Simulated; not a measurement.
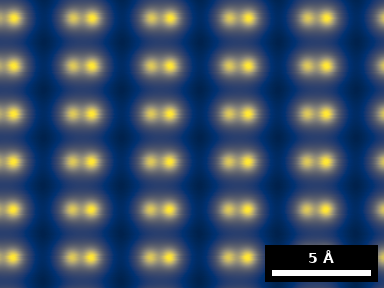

Integrated-DPC-like image of a crystal. Simulated as the projected potential of neutral atoms (B = 0.5 Å²) blurred by a 0.50 Å probe, the thin-sample limit of integrated differential phase contrast. The display is stretched by a gamma of 0.65; percentages refer to the linear signal. A slight drift was added.

Q: Give the net of the columns and its spacings.

A: The pattern repeats on a rectangular net of 2.5 × 4.0 Å.

Q: Which plane group does this projection have?

A: pm: parallel mirror lines, no rotation.

Q: How many columns does the smallest repeating cell hold, and how many levels of brightness?

A: 2 columns in the primitive cell of 9.9 Å², with 2 levels of brightness (about 100, 80 % of the brightest, counted from the darkest point).

The crystal is BiTe (F-43m, No. 216) seen along [211]. Atomic positions: the input geometry of a calculation; the starting structure was generated, so it need not be a known form of this composition.

Cost: the PBEsol single point behind this (2 atoms in its input) took 1 s on 4 threads (processor not recorded). The program was a development build.
